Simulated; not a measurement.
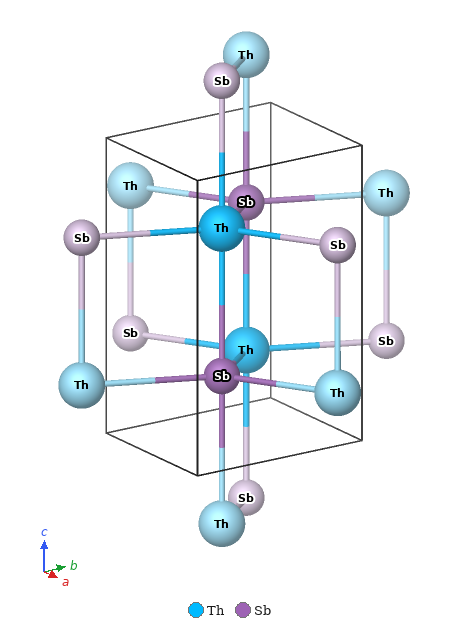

Shown here is a ball-and-stick view of the crystal, taken slightly off an axis. Atoms at the boundary of the conventional unit cell (the box) are drawn once for each face, edge or corner they touch. Neighbours across the faces are drawn wherever a bond reaches them, in fainter colours. Cell: a = 5.43 Å, b = 5.43 Å, c = 6.28 Å, α = 90.00°, β = 90.00°, γ = 120.00°.

The model was built from a structure type filled with these elements by a generator (whether the compound takes this form wasn't checked). Earlier steps of the study may have refined or changed the cell and positions. It was run through an electronic-structure code as a DFT input.

In words:

Answer. The formula is ThSb. Space group: P6_3/mmc (No. 194). Lattice: primitive hexagonal. It has 4 atoms to the cell (2 Th, 2 Sb). Th bonds to five Sb in a trigonal bipyramidal arrangement at about 3.1 Å. The Sb atoms are each bonded to five Th in a trigonal bipyramidal arrangement at about 3.1 Å. The bonds build a three-dimensional framework.

All computed values are from the program, DFT PBE, scalar-relativistic, plane waves, PAW. Settings: a cutoff energy of 420 eV, an 8×8×6 k-point grid, Gaussian smearing of 0.05 eV, no spin polarisation.

Is it conducting or gapped at this level?

Answer. A metal: bands cross the Fermi level.

Predict the Bader charges.

Answer. Th +1.54 e; Sb -1.54 e.

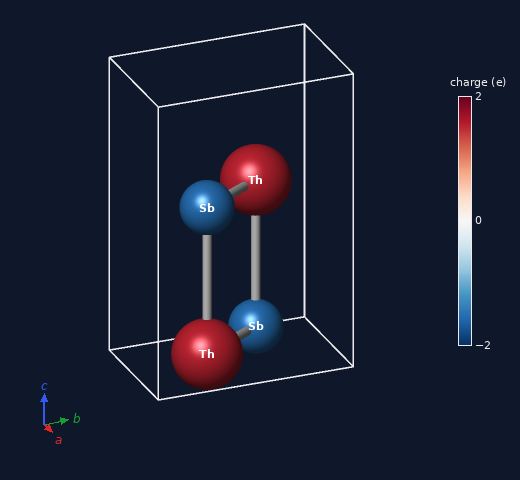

The atoms coloured by those charges. The run's cell of 4 atoms is drawn, so axes and origin can differ from the first picture.

Is the structure relaxed at this level of theory?

Answer. Yes. All forces vanish to within 0.01 eV/Å. The pressure is 0.0 GPa, close to zero.

The PBE single point behind this (4 atoms in its input) took 38 s (wall time) on 2 threads of Arm Neoverse V2, with a peak memory of 0.79 GiB. The command was `dft run input.yaml --threads 2 --pin off --max-ram 3072MiB --backend cpu --events-out ev --progress --plain --runs-dir out`. The host was shared with other jobs. The program was a development build.
